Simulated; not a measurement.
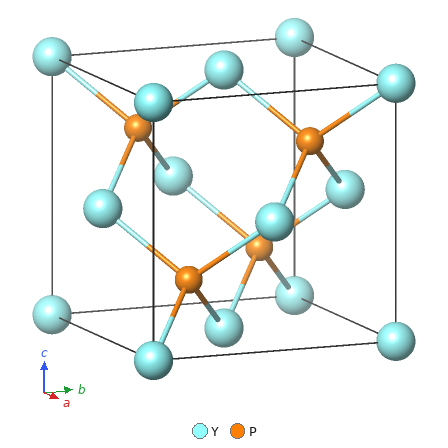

System: YP, space group F-43m (No. 216) (cell built by us, not taken from a database). The picture shows the conventional cell.

Structure:
```
Y P
1.0
     0.00000    3.11240    3.11240
     3.11240    0.00000    3.11240
     3.11240    3.11240    0.00000
Y P
1 1
Direct
  0.00000 0.00000 0.00000
  0.25000 0.25000 0.25000
```

How it was computed, with an electronic-structure code: optical phonons of an insulator on the approach to the zone centre along x, y and z with the field of polar modes, imaginary frequencies are negative; plane waves with PAW datasets. Level: PBEsol, spin-orbit.

- wave cutoff: 420 eV
- k mesh: 8×8×8
- occupations: fixed
- pressure: 0 GPa

What does the calculation give for the polar optical modes, transverse and longitudinal, approaching the zone centre along x?

The transverse (TO, twofold) lines lie at 281.2 and the longitudinal (LO) ones at 345.3 cm⁻¹, the same along x, y and z by the cubic symmetry.

| at | frequency (cm⁻¹) | degeneracy | dipole strength ((D/Å)²/amu) |
| --- | --- | --- | --- |
| x | 281.2 | 2 | 16.6 |
| x | 345.3 | 1 | 8.32 |

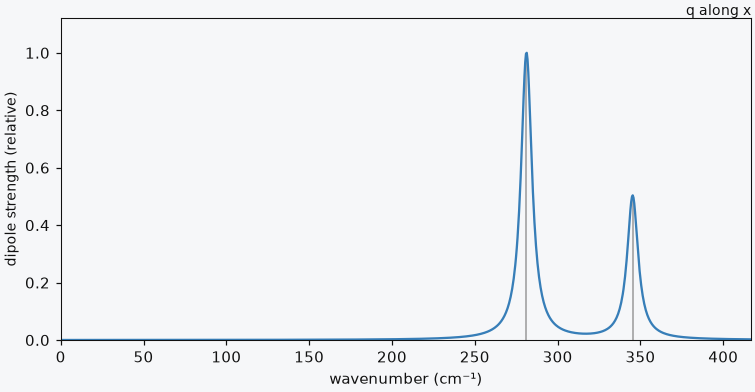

Lines are broadened by Lorentzians of 8 cm⁻¹ full width; the spectrum is scaled to its strongest line.

Time and hardware: the PBEsol phonon run with spin-orbit coupling behind this took 11 min (wall time) on one thread of Intel Xeon at 2.5 GHz (Skylake/Cascade Lake), with a peak memory of 1.2 GiB. Command: `dft run input.yaml --threads 1 --pin off --max-ram 2560MiB --backend cpu --events-out ev --progress --plain --runs-dir out`. The host was shared with other jobs. The program was a development build.
